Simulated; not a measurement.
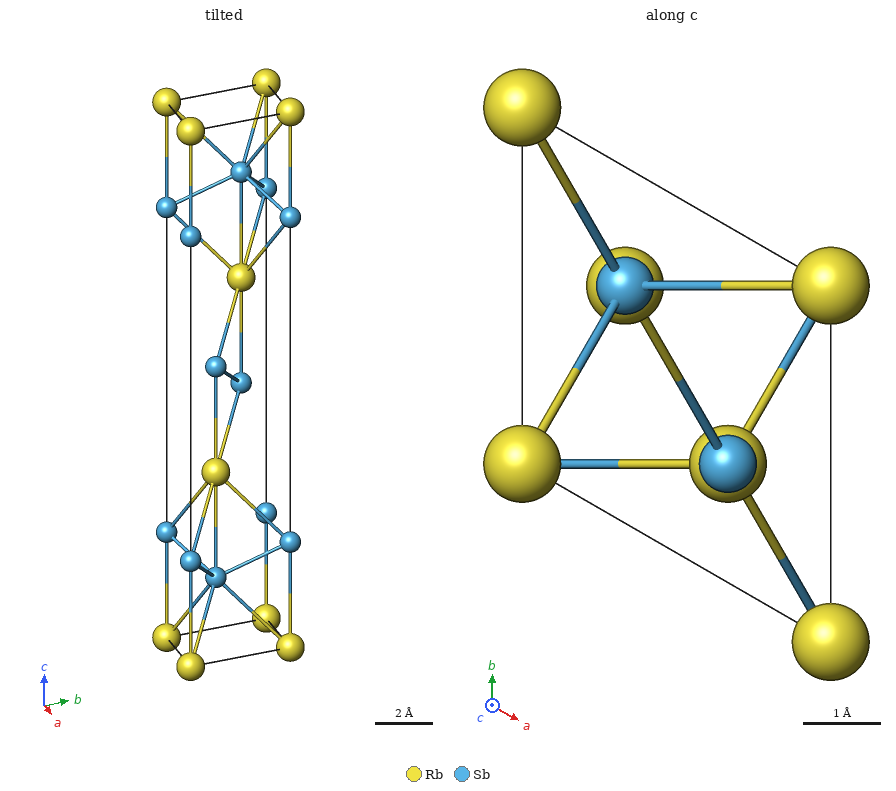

This ball-and-stick model is shown slightly off an axis and along the c axis. The edges of the conventional unit cell are marked. Cell: a = 4.67 Å, b = 4.67 Å, c = 19.56 Å, α = 90.00°, β = 90.00°, γ = 120.00°.

The structure was taken from a structure type filled with these elements by a generator (whether the compound takes this form wasn't checked). Earlier steps of the study may have refined or changed the cell and positions. The program was used for an electronic-structure calculation on it.

Q: What structure is drawn here?

A: The compound is RbSb2. The lattice is rhombohedral (trigonal R) and the space group R-3m (No. 166). In the cell are 3 Rb, 6 Sb, which makes 3 formula units. Each Rb has eight Sb at about 3.8 Å. The coordination shell of Sb holds four Rb and three Sb (about 3.8 Å to Rb, 2.9 Å to Sb). With all bonds counted the structure is a three-dimensional framework. Leaving out the bonds to Rb, what remains is Sb layers parallel to (001).

All computed values are from DFT PBE+D3(BJ), scalar-relativistic, plane waves, PAW. Settings: wavefunction cutoff 420 eV, k-points about 0.13 Å⁻¹ apart, Gaussian smearing of 0.1 eV, no spin polarisation.

Q: What is the electronic character?

A: No gap: in this calculation bands cross the Fermi level.

Q: Give the Bader charge of each element.

A: Rb +0.71 e; Sb -0.36 e.

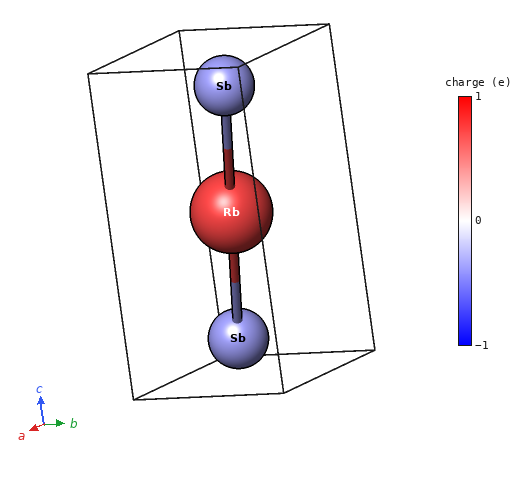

The atoms coloured by those charges. The run's cell of 3 atoms is drawn in a reduced setting, so axes and origin can differ from the first picture.

Q: Has the structure come to rest?

A: Yes. All forces vanish to within 0.01 eV/Å. The pressure is 0.0 GPa, close to zero.

Time and hardware: the PBE+D3(BJ) single point behind this (3 atoms in its input) took 2.1 min of wall time on one thread of Intel Xeon Platinum 8375C (Ice Lake), with a peak memory of 0.98 GiB. Command: `dft run input.yaml --threads 1 --pin off --max-ram 2048MiB --backend cpu --events-out ev --progress --plain --runs-dir out`. The host was shared, so the time is rough. The program was a development build.
